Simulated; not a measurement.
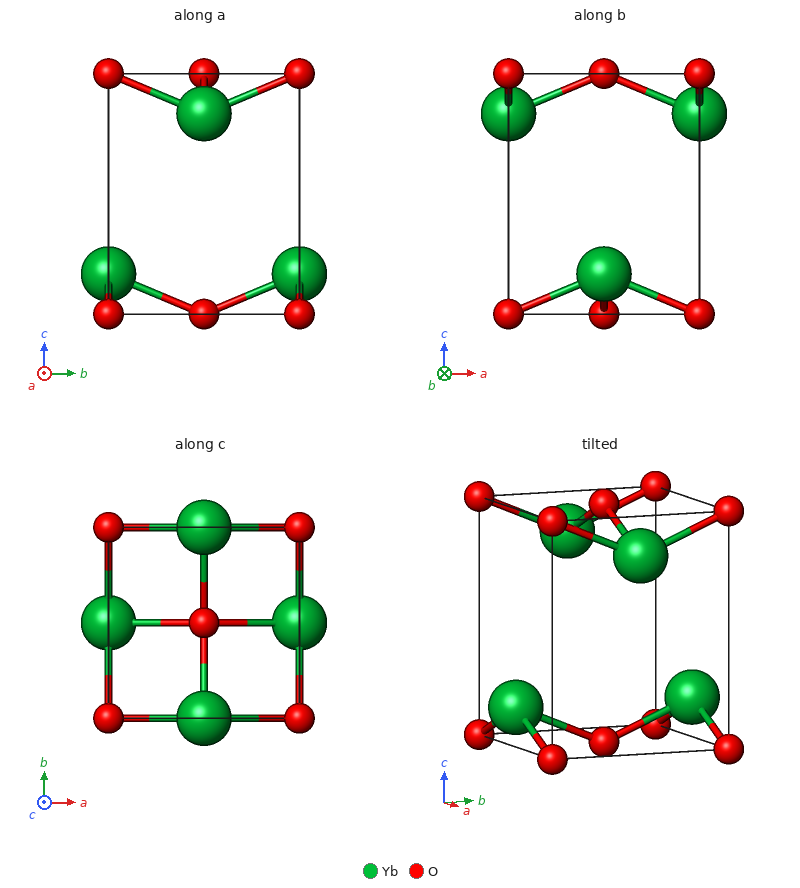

Structure drawing (ball-and-stick), viewed along the a axis, along the b axis, along the c axis and slightly off an axis. Atoms at the boundary of the conventional unit cell (the box) are drawn once for each face, edge or corner they touch.

Lattice parameters: a = 4.128 Å, b = 4.128 Å, c = 5.199 Å, α = 90.00°, β = 90.00°, γ = 90.00°.

Transcribe the picture into a table of Wyckoff sites.

Space group P4/nmm:1 (No. 129).
| atom | site | x | y | z |
| --- | --- | --- | --- | --- |
| Yb | 2c | 0.5000 | 0.0000 | 0.1666 |
| O | 2a | 0.0000 | 0.0000 | 0.0000 |

The structure was taken from a structure type filled with these elements by a generator (whether the compound takes this form wasn't checked). It was relaxed at fixed volume with DFT PBE, scalar-relativistic, plane waves, PAW.

Run time: the PBE fixed-volume relaxation behind this (4 atoms in its input) took 52 s of wall time on 2 threads of Arm Neoverse V2, with a peak memory of 0.46 GiB. The host was shared, so the time is rough. The program was a development build.
